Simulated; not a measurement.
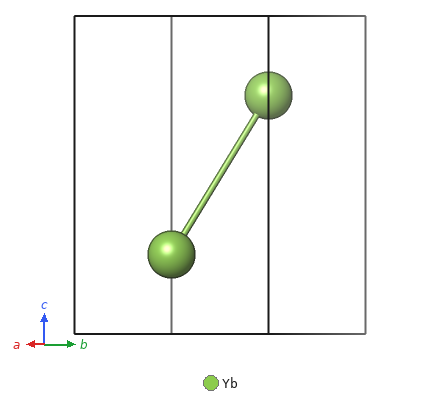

The structure, seen along [210]; the drawing may span several cells.

Given this structure, the end point of a relaxation at fixed volume with the program, DFT PBE, spin-orbit coupling, plane waves, PAW; the starting structure was generated, so it need not be a known form of this composition, written in its standard cell:

```
CELL_PARAMETERS angstrom
3.68162 0.00000 0.00000
-1.84081 3.18837 0.00000
0.00000 0.00000 6.03552
ATOMIC_POSITIONS crystal
Yb 0.33333 0.66667 0.75000
Yb 0.66667 0.33333 0.25000
```

Question: What does the kinematic electron diffraction pattern along [210] look like at 100 kV (B = 0.8 Å²)?

Answer: The spots form a rectangular net whose two shortest vectors correspond to d = 3.02 Å and 1.84 Å, 90.0° apart. They are 0 0 2 and 1 -2 0. The pattern has symmetry 2mm. A glide plane extinguishes reflections such as 1 -2 -1, 1 -2 1, 1 -2 -3; a screw axis and a glide plane both extinguish reflections such as 0 0 1, 0 0 3, 0 0 5.

Strongest reflections with d > 0.80 Å, one of each family (|F|² from tabulated Gaussian fits of the electron scattering factors, times a small damping for the curvature of the Ewald sphere):

| hkl | d (Å) | I (strongest = 100) |
| --- | --- | --- |
| 0 0 2 | 3.018 | 100 |
| 1 -2 0 | 1.841 | 45 |
| 1 -2 2 | 1.572 | 33 |
| 0 0 4 | 1.509 | 30 |
| 1 -2 4 | 1.167 | 16 |
| 0 0 6 | 1.006 | 10 |

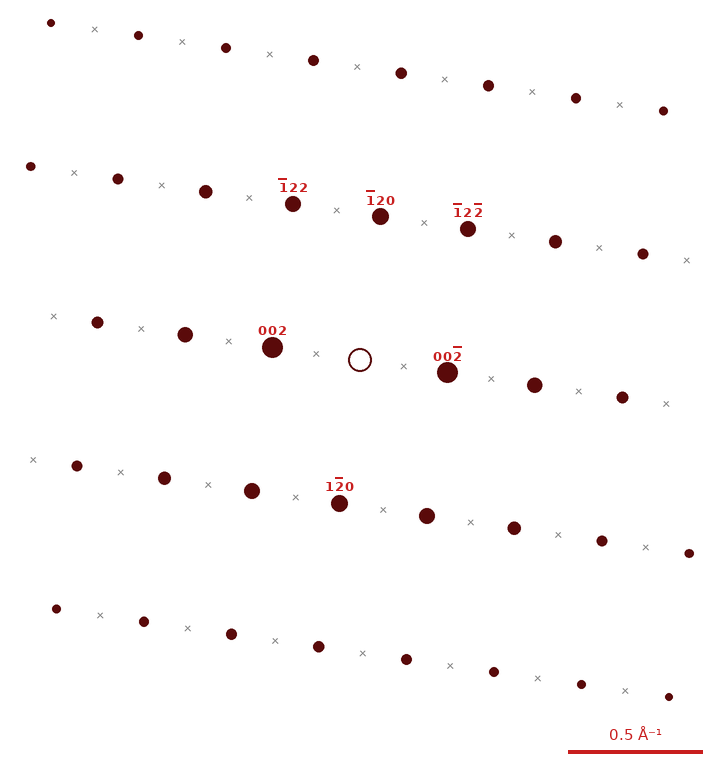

Calculated pattern, seen from the source side with [210] pointing towards the source; crosses mark the places of extinct reflections.

Timing: the PBE fixed-volume relaxation with spin-orbit coupling behind this (2 atoms in its input) needed 21 s of wall time on 4 threads (processor not recorded). The program was a development build.
